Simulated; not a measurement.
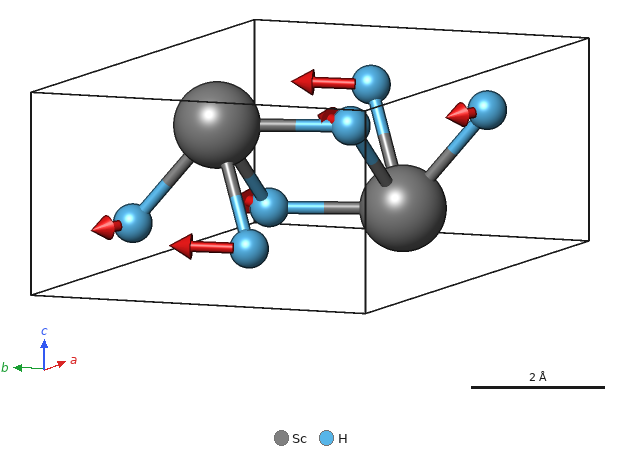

One vibrational mode of a crystal of ScH3 (a generated structure) at the zone centre. Displacements are drawn as red arrows; their common scale and sign are arbitrary. A ball-and-stick model of the cell of the calculation, seen from a free direction.

Computed with an electronic-structure code, DFT PBE, scalar-relativistic, plane waves, PAW.

Input
```yaml
crystal:
  lattice:
    - [5.140698193, 0.0, 0.0]
    - [-2.5703490965, 4.4519752283, 0.0]
    - [0.0, 0.0, 3.1920443929]
  atoms:
    - { symbol: Sc, position: [0.3333333333, 0.6666666667, 0.75] }
    - { symbol: Sc, position: [0.6666666667, 0.3333333333, 0.25] }
    - { symbol: H, position: [0.6824805546, 0.0919934852, 0.75] }
    - { symbol: H, position: [0.4095129306, 0.3175194454, 0.75] }
    - { symbol: H, position: [0.3175194454, 0.9080065148, 0.25] }
    - { symbol: H, position: [0.5904870694, 0.6824805546, 0.25] }
    - { symbol: H, position: [0.9080065148, 0.5904870694, 0.75] }
    - { symbol: H, position: [0.0919934852, 0.4095129306, 0.25] }
basis:
  ecutwfc: 420
kpoints:
  mp_grid: { grid: [6, 6, 8] }
hamiltonian:
  xc: pbe
scf:
  occupations: { method: fixed }
output:
  eigenvalues: true
phonons:
  method: dfpt
  dielectric: true
  rigid_motions: translations
  eigenvectors: true
  qmesh: [2, 2, 2]
  temperatures: { t_max: 1000, t_step: 100 }
  qpath:
    path:
      - [[0.0, 0.0, 0.0], [0.5, 0.0, 0.0], [0.33333333, 0.33333333, 0.0], [0.0, 0.0, 0.0], [0.0, 0.0, 0.5], [0.5, 0.0, 0.5], [0.33333333, 0.33333333, 0.5], [0.0, 0.0, 0.5]]
      - [[0.5, 0.0, 0.5], [0.5, 0.0, 0.0]]
      - [[0.33333333, 0.33333333, 0.5], [0.33333333, 0.33333333, 0.0]]
    npoints: 8
```

Run as
```bash
dft run input.yaml --threads 1 --pin off --max-ram 2048MiB --backend cpu --events-out ev --progress --plain --runs-dir out
```

Frequencies are those without the non-analytic (LO–TO) term.

Question: Describe the mode and give its frequency.

Answer: This is the E₁u mode (doubly degenerate; one member of the set is drawn) at 103.6 meV, optical level 5 of 14, counted from below, infrared-active by symmetry. The Sc atoms hardly move; the kinetic energy is shared as H 96 %, Sc 4 %. Its infrared intensity is 60 (D/Å)²/amu for the set.

The PBE phonon run behind this took 8.2 min of wall time on one thread of Arm Neoverse V2, with a peak memory of 1.1 GiB. The host was shared, so the time is rough. The program was a development build.
